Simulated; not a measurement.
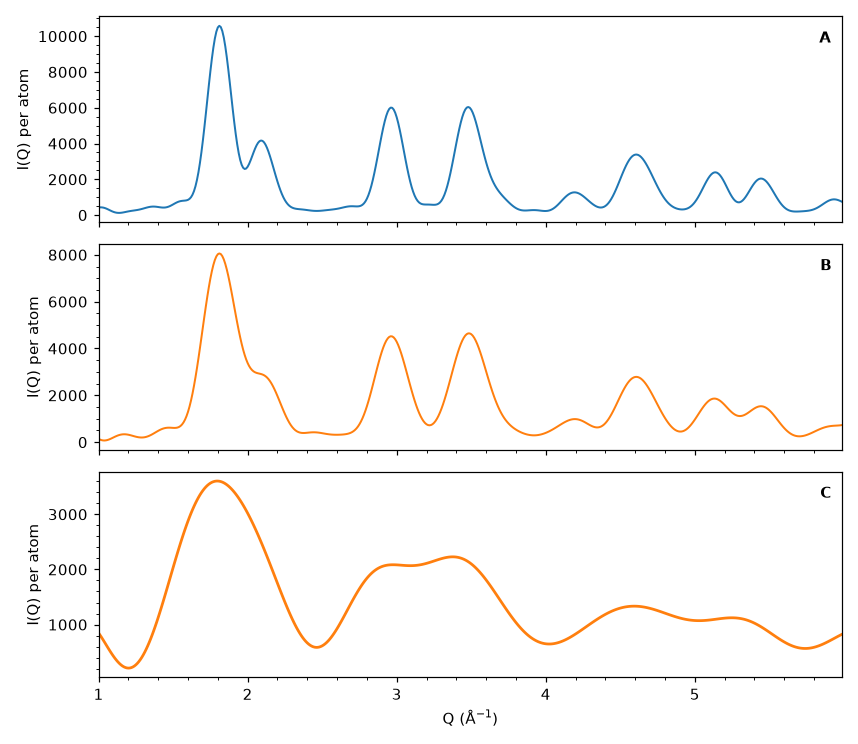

X-ray scattering of spheres cut from the crystal structure of HgS (F-43m, a = 5.991 Å, b = 5.991 Å, c = 5.991 Å, α = 90.00°, β = 90.00°, γ = 90.00°), calculated atom by atom with the Debye equation (B = 0.5 Å², no relaxation of the surface). Basis of the simulation: the end point of a relaxation with the program, DFT PBE, scalar-relativistic, plane waves, PAW; the starting structure was generated, so it need not be a known form of this composition.

> The spheres are 14, 28 and 36 Å across. Which curve is which?

curve A: 36 Å (915 atoms); curve B: 28 Å (417 atoms); curve C: 14 Å (47 atoms). Peak widths go roughly as 2π/D, so the largest sphere has the sharpest peaks.

> Index the main peaks of the largest sphere.

Q ≈ 1.81 Å⁻¹: 111; Q ≈ 2.09 Å⁻¹: 200; Q ≈ 2.96 Å⁻¹: 220; Q ≈ 3.48 Å⁻¹: 311; Q ≈ 4.19 Å⁻¹: 400; Q ≈ 4.61 Å⁻¹: 331 + 420.

Time and hardware: the PBE cell relaxation behind this (6 atoms in its input) needed 2.3 min on one thread of Arm Neoverse V1, with a peak memory of 0.61 GiB. The host was shared, and the program was a development build.
